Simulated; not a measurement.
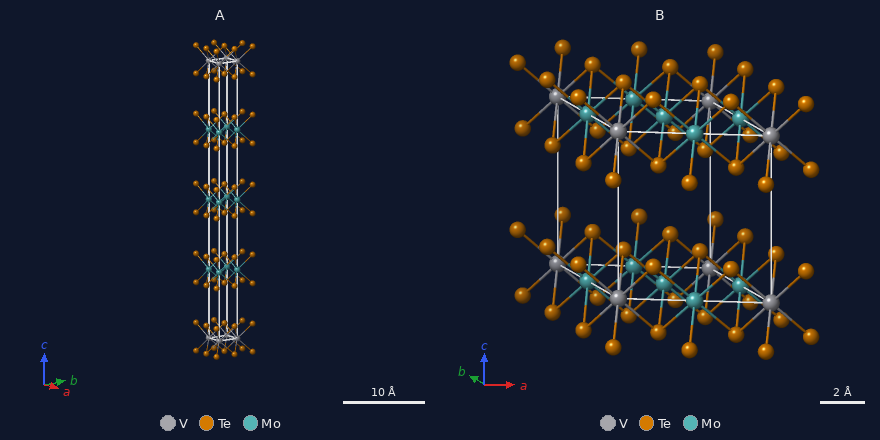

Two structures of VTe$_{8}$Mo$_{3}$, each relaxed to rest (conventional cells in solid outline, small ones repeated, not to one scale). Method: DFT PBE, scalar-relativistic, plane waves, PAW, with collinear spins.

Question: What structure does each panel show?

Answer: A: 12 atoms a cell on a primitive hexagonal lattice, P-6m2. B: 12 atoms a cell on a primitive hexagonal lattice, P-3m1.

Question: Which structure wins energetically, and by what margin?

Answer: A is lower, by 122 meV/atom at this level of theory (energies at zero smearing). Volumes: A 31.9, B 28.7 Å³/atom.

One or both may be structure types tried for this composition rather than known phases.

Run times: of two timed runs behind this (PBE cell relaxation), the shorter took 6.1 min of wall time and the longer 30 min, on 4 threads of Arm Neoverse V2 or Intel Xeon at 2.5 GHz (Skylake/Cascade Lake). Shared hosts; development build.
